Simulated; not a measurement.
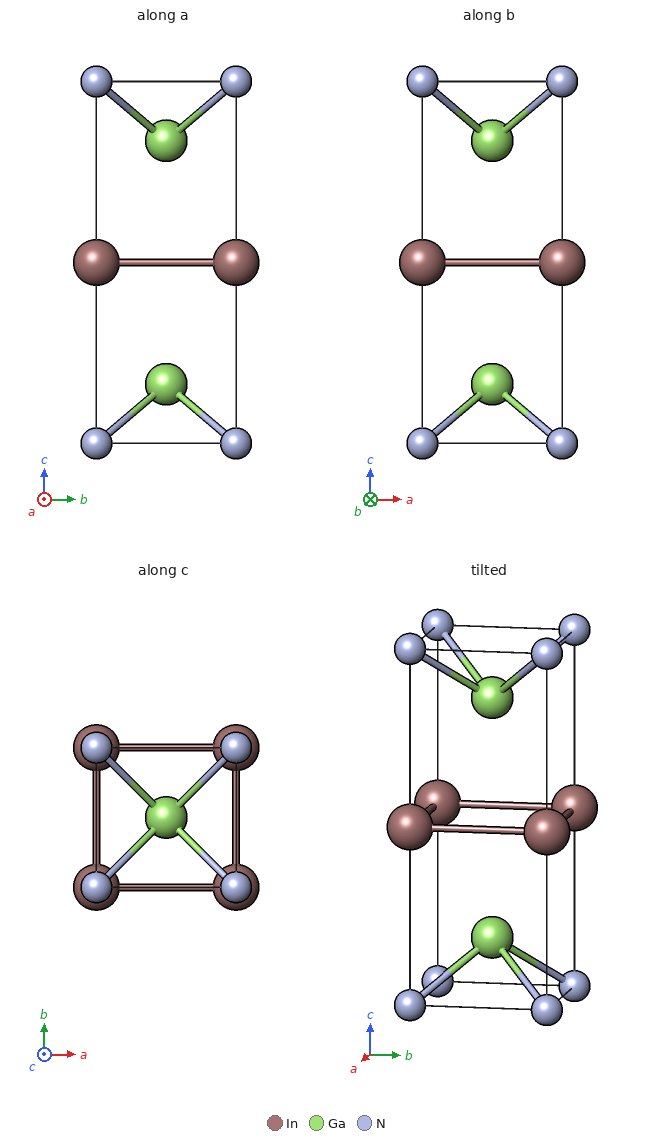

The image is a ball-and-stick drawing of a crystal, viewed along the a axis, along the b axis, along the c axis and slightly off an axis. One conventional unit cell is framed, with atoms on its boundary repeated.

Lattice parameters: a = 2.9689 Å, b = 2.9689 Å, c = 7.6957 Å, α = 90.000°, β = 90.000°, γ = 90.000°.

### Transcribe the picture into a CIF in P1 with every atom of the cell, with free fractional coordinates to two decimals.

```cif
data_structure
_symmetry_space_group_name_H-M 'P 1'
_symmetry_Int_Tables_number 1
_cell_length_a 2.9689
_cell_length_b 2.9689
_cell_length_c 7.6957
_cell_angle_alpha 90.000
_cell_angle_beta 90.000
_cell_angle_gamma 90.000
_cell_volume 67.83
loop_
_atom_site_label
_atom_site_type_symbol
_atom_site_fract_x
_atom_site_fract_y
_atom_site_fract_z
_atom_site_occupancy
In1 In 0.00 0.00 0.50 1
Ga1 Ga 0.50 0.50 0.16 1
Ga2 Ga 0.50 0.50 0.84 1
N1 N 0.00 0.00 0.00 1
```

Provenance: a structure type filled with these elements by a generator (whether the compound takes this form wasn't checked). Relaxation method: unnamed code, DFT PBE, scalar-relativistic, plane waves, PAW.

The PBE cell relaxation behind this (4 atoms in its input) took 2.2 min on one thread of Intel Xeon 6975P-C (Granite Rapids), with a peak memory of 0.63 GiB. Command: `dft run input.yaml --threads 1 --pin off --max-ram 2560MiB --backend cpu --events-out ev --progress --plain --runs-dir out`. The host was shared, and the program was a development build.
